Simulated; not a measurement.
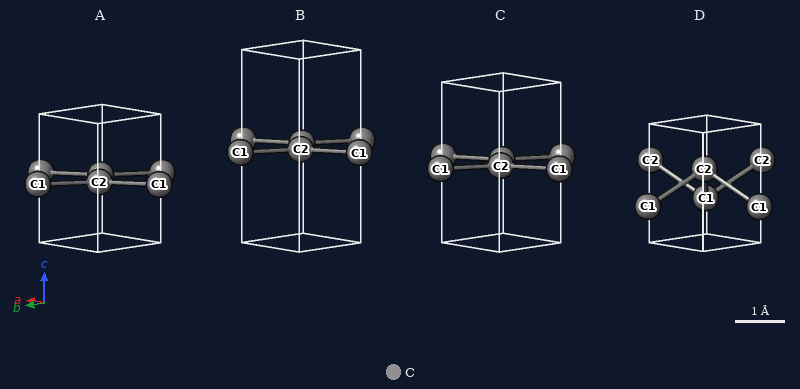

4 geometries from one relaxation of a crystal of C (a generated structure, set up in P-3m1) (coarse preliminary run), in shuffled order. The picture is a ball-and-stick view of the cell of the calculation, seen from a free direction.

All numbers below come from DFT PBE, scalar-relativistic, plane waves, PAW. (plane-wave cutoff 420 eV; k-point mesh 12 × 12 × 8; occupations gaussian; smearing width 0.1 eV; no spin polarisation; cell and atoms relaxed; force threshold 0.04 eV/Å; at most 70 steps)

Q: Order the frames from highest to lowest energy.

A: D, A, C, B. They are steps 0, 4, 11, 21, at +2492 meV per atom, +301 meV per atom, +30.8 meV per atom relative to the last. The largest moves relative to the cell, 0.59 Å, are those of C1 and C2. C1 goes along +c. The volume changes by +84.8 %, with a = b 2.314 → 2.467 Å (+6.6 %), c 2.470 → 4.015 Å (+62.5 %). Among the contacts that change: C1–C2 1.520 → 1.424 Å. Bond angles that change, for instance: C2–C1–C2 99.1° → 120.0°. The space group (tolerance 0.01 Å) goes from P-3m1 (No. 164) to P6/mmm (No. 191). After 17 accepted moves (21 points after the start) the energy has fallen by 2492 meV per atom. The largest force component goes from 6.7 to under 0.0001 eV/Å. Pressure: 46.63 GPa at the start and 0.05 GPa at the end. The SCF was repeated 4 times at an unchanged geometry on a basis and grid sized afresh for the cell, which shifted the energy by 77.4 meV per atom at most. The run took 53 s on 1 thread of Arm Neoverse N1, on a shared host, peak memory 0.28 GiB.
